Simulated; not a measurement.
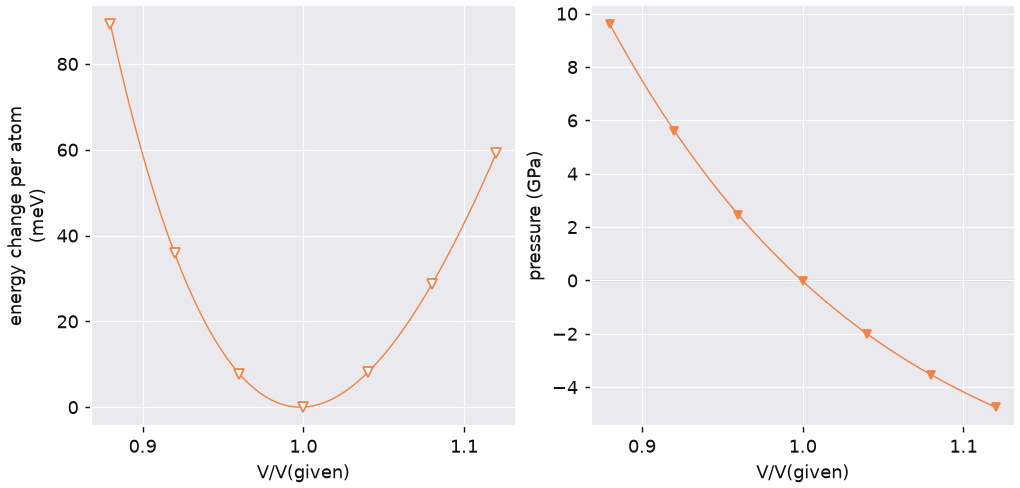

The plot gives the computed energy change per atom and pressure against V/V(given) for Te, space group Im-3m (No. 229).

The given structure:
```
Te
1.0
    -1.92471    1.92471    1.92471
     1.92471   -1.92471    1.92471
     1.92471    1.92471   -1.92471
Te
1
Direct
  0.00000 0.00000 0.00000
```

Computed with an electronic-structure code: plane-wave DFT, scalar-relativistic PAW made under PBE with cores redone for the functional, no dispersion; the given relaxed cell is scaled uniformly, energy at zero smearing counts from the unscaled cell, pressure at the given Fermi-Dirac smearing is positive in compression. Level: PBE, no spin polarisation.

- wave cutoff: 420 eV
- smearing width: 0.1 eV
- k mesh: 13×13×13

V(given) is 28.52 Å³/atom.

> How stiff is the solid, and where is its volume at rest?

A third-order Birch–Murnaghan fit gives V0 = 28.47 Å³/atom, B0 = 56 GPa and B′ = 4.9.

> How does the pressure vary with V/V(given)?

It falls from 9.60 GPa at V/V(given) 0.88 to −4.75 GPa at 1.12, and changes sign near 1.00.

Run times: 7 timed runs behind this (PBE equation of state) took 2.5 to 3.7 s of wall time each (median 2.7 s), on one thread of Intel Xeon Platinum 8259CL (Skylake/Cascade Lake). The hosts were shared, and the program was a development build.
